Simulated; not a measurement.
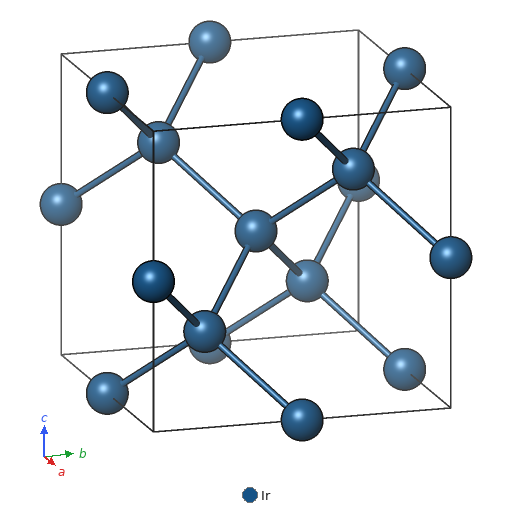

System: Ir, space group Fd-3m (No. 227). The picture shows the conventional cell.

Starting cell:
```
Ir
1.0
     0.00000    2.78508    2.78508
     2.78508    0.00000    2.78508
     2.78508    2.78508    0.00000
Ir
2
Direct
  0.12500 0.12500 0.12500
  0.87500 0.87500 0.87500
```

Computed with an electronic-structure code: plane-wave DFT, scalar-relativistic PAW made under PBE with cores redone for the functional, no dispersion; the given relaxed cell is scaled uniformly, energy at zero smearing counts from the unscaled cell, pressure at the given Fermi-Dirac smearing is positive in compression. Level: PBE, no spin polarisation.

```csv
setting,value
wave cutoff,420 eV
smearing width,0.1 eV
k mesh,11×11×11
```

V(given) is 21.60 Å³/atom.

Describe the result: the energy change per atom and pressure against V/V(given). The V/V(given) takes the values 0.88, 0.92, 0.96, 1.00, 1.04, 1.08, 1.12.

A third-order Birch–Murnaghan fit gives V0 = 21.56 Å³/atom, B0 = 185 GPa and B′ = 5.0. The energy change per atom is 224 meV at V/V(given) 0.88 and 147 meV at 1.12; the lowest computed point is at V/V(given) 1.00 (0 meV), and no other minimum shows. The pressure falls from 32.13 GPa at V/V(given) 0.88 to −15.60 GPa at 1.12, and changes sign near 1.00.

```
V/V(given)  energy change per atom (meV)  pressure (GPa)
      0.88                           224           32.13
      0.92                            90           18.75
      0.96                            20            8.21
      1.00                             0           -0.08
      1.04                            20           -6.58
      1.08                            72          -11.66
      1.12                           147          -15.60
```

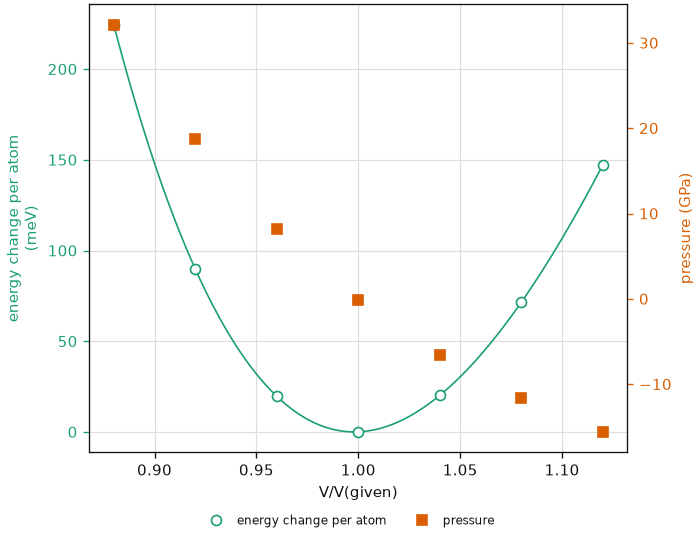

Time and hardware: 7 timed runs behind this (PBE equation of state; inputs of 2 atoms) took 3.2 to 6.2 s of wall time each (median 5 s), on one thread of Intel Xeon Platinum 8259CL (Skylake/Cascade Lake). Launch command: `dft run input.yaml --threads 1 --pin off --max-ram 3584MiB --backend cpu --events-out ev --progress --plain --runs-dir out`. The hosts were shared, and the program was a development build.
